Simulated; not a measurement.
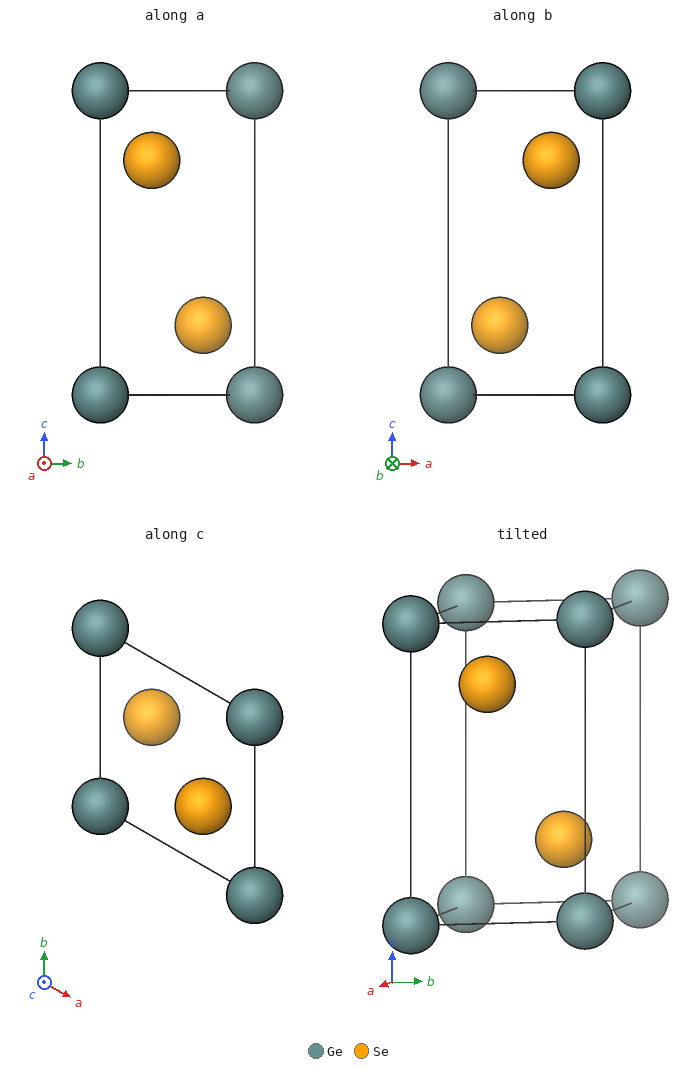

Spheres-only drawing of the structure, looking along the a axis, along the b axis, along the c axis and slightly off an axis. The outline marks the conventional unit cell.

Lattice parameters: a = 3.742 Å, b = 3.742 Å, c = 6.392 Å, α = 90.00°, β = 90.00°, γ = 120.00°. Put a along x and b in the xy plane.

### Write down what is shown as a POSCAR file, with free fractional coordinates to two decimals.

```
Ge Se
1.0
     3.742    0.000    0.000
    -1.871    3.241    0.000
     0.000    0.000    6.392
Ge Se
1 2
Direct
  0.00 0.00 0.00
  0.3333 0.6667 0.23
  0.6667 0.3333 0.77
```

The cell started as a structure type filled with these elements by a generator (whether the compound takes this form wasn't checked). The cell was then strained or its atoms displaced on purpose. It was the input of a calculation with the program.

The PBE single point behind this (3 atoms in its input) needed 5.4 s of wall time on 4 threads of Intel Xeon at 2.5 GHz (Skylake/Cascade Lake), with a peak memory of 0.48 GiB. The host was shared with other jobs. The program was a development build.
